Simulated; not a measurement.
## Electronic structure of DySiAu in real space

```
Au Si Dy
1.0
     0.00000   -7.37700    0.00000
    -4.25911    0.00000    0.00000
     0.00000    0.00000   -7.61832
Au Si Dy
4 4 4
Direct
  0.66665 0.00005 0.75000
  0.16665 0.50005 0.75000
  0.83335 0.50005 0.25000
  0.33335 0.00005 0.25000
  0.66665 0.00005 0.25000
  0.16665 0.50005 0.25000
  0.83335 0.50005 0.75000
  0.33335 0.00005 0.75000
  0.00000 0.00000 0.00000
  0.50000 0.50000 0.00000
  0.00000 0.00000 0.50000
  0.50000 0.50000 0.50000
```

Space group P6₃/mmc; built by placing these elements on a known structure type; computed pressure about 3 GPa in this cell; the SCF solution may not be the lowest one; Hubbard U of 4.32 eV on Dy f only; site moments Dy: +5.1 μB (×2) and −5.1 μB (×2) in one cell of 12 atoms (antiferromagnetic in this solution, which needn't be the ground state, with nearest magnetic neighbours parallel and the sign changing further off); spin-polarised.

These are results of an electronic-structure code, DFT, PAW plane waves, r2SCAN+U, not measurements.

In a PAW calculation such maps are meaningful between the atoms, not at the nuclei.

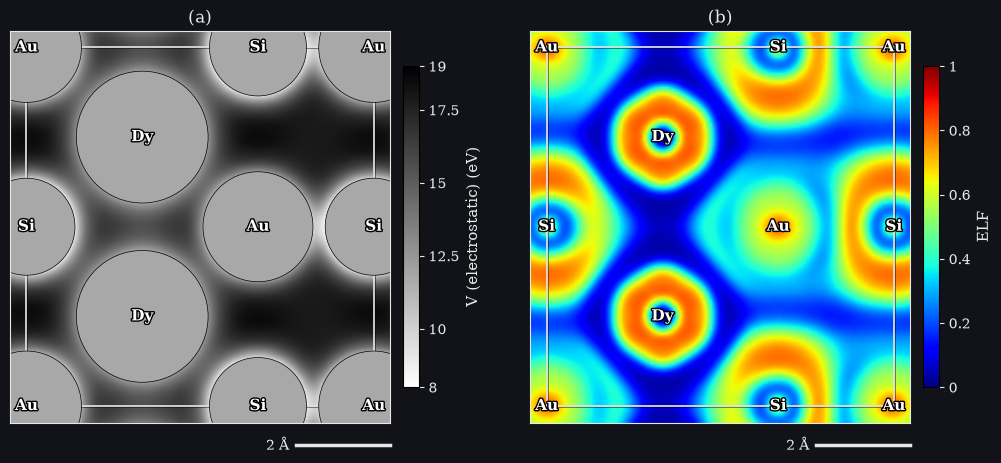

Figure 1. (a) electrostatic potential energy of an electron; (b) electron localisation function on the (010) plane of the calculation cell with its axes reversed. Grey discs cover the atomic cores in the potential map.

### Read the bonding off the picture.

The section cuts through Au, Si and Dy sites. Si–Au (2.46 Å): the ELF peaks at about 0.75 in the valence shell of Si, 0.9 Å from its nucleus, and is about 0.45 at the midpoint. Dy–Au (3.11 Å): the ELF is about 0.25 at the midpoint: no localised pair shows between them. Dy–Si (3.11 Å): the ELF peaks at about 0.70 in the valence shell of Si, 1.0 Å from its nucleus, and drops to about 0.10 between the two atoms. The features right at Au and Dy lie inside the PAW spheres, where the map follows smoothed inner orbitals and isn't to be read closely. Outside the cores the potential energy rises away from the atoms and is highest about 1.8 Å from the nearest atoms; its zero is arbitrary.

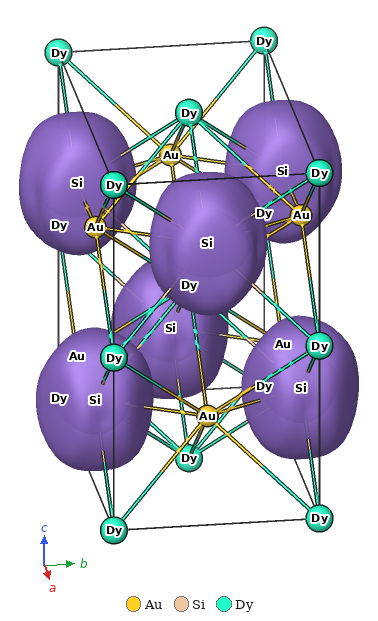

Figure 2. Isosurface of the electron localisation function at 0.6 (purple), seen at an oblique angle. Core shells are left out. Sticks mark near contacts.

### What do the ELF domains correspond to?

At this value the surface marks out four regions wrapped around Si (the valence shell of each), counted in one cell of 12 atoms. Regions shared between cells count once.

### Which way does charge flow, and how much by Bader's partition?

Electrons move from Dy towards Au. Bader charges: Au −1.51, Si −0.20 and Dy +1.71 e.

Run time: the run behind this (12 atoms in its input) took 16 min of wall time on 2 threads (processor not recorded). The program was a development build.
